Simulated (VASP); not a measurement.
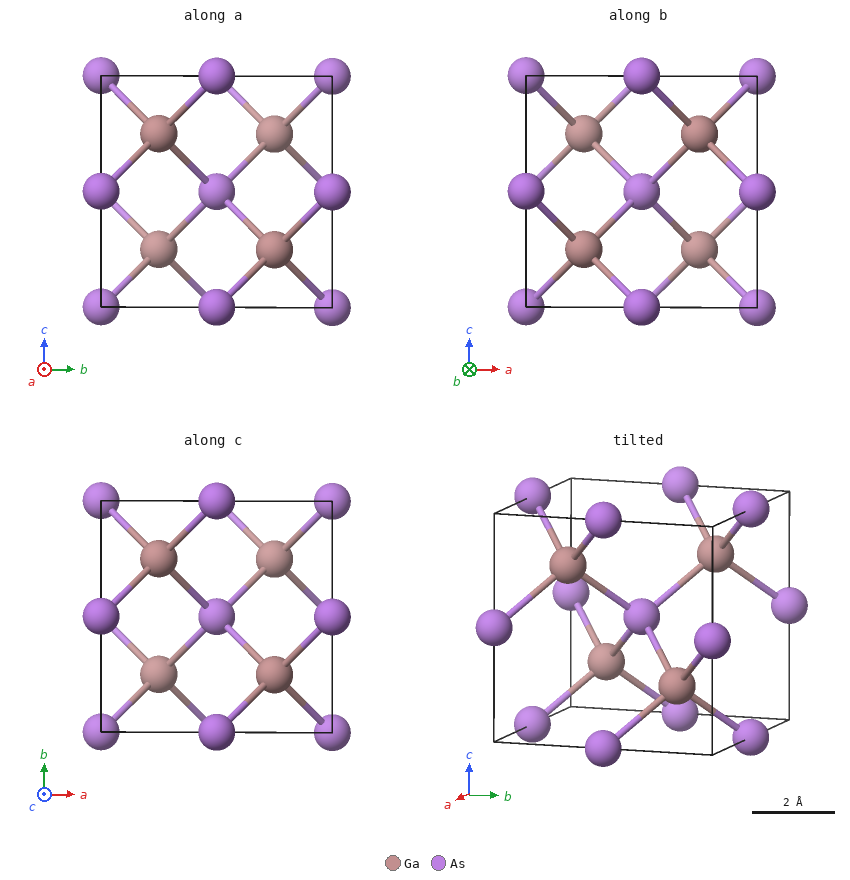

Shown here is a ball-and-stick view of the crystal, taken along the a axis, along the b axis, along the c axis and slightly off an axis. The parallelepiped is the drawn cell (a repeat of the simulation cell).

Lattice parameters: a = 5.6567 Å, b = 5.6567 Å, c = 5.6567 Å, α = 90.191°, β = 90.191°, γ = 90.191°.

> Record the structure as a CIF in P1 with every atom of the cell.

```cif
data_structure
_symmetry_space_group_name_H-M 'P 1'
_symmetry_Int_Tables_number 1
_cell_length_a 5.6567
_cell_length_b 5.6567
_cell_length_c 5.6567
_cell_angle_alpha 90.191
_cell_angle_beta 90.191
_cell_angle_gamma 90.191
_cell_volume 181.01
loop_
_atom_site_label
_atom_site_type_symbol
_atom_site_fract_x
_atom_site_fract_y
_atom_site_fract_z
_atom_site_occupancy
Ga1 Ga 0.2500 0.2500 0.2500 1
Ga2 Ga 0.7500 0.7500 0.2500 1
Ga3 Ga 0.7500 0.2500 0.7500 1
As1 As 0.5004 0.0004 0.0004 1
Ga4 Ga 0.2500 0.7500 0.7500 1
As2 As 0.0004 0.5004 0.0004 1
As3 As 0.0004 0.0004 0.5004 1
As4 As 0.5004 0.5004 0.5004 1
```

The structure was taken from a structure type filled with these elements by a generator (whether the compound takes this form wasn't checked). The cell was then strained or its atoms displaced on purpose. An electronic-structure calculation with VASP was run on it.

Time and hardware: the PBE single point behind this (2 atoms in its input) needed 57 s of wall time on one MPI rank of Intel Xeon Platinum 8488C. Command: `mpirun -np 1 vasp_std`. The host was shared, so the time is rough.
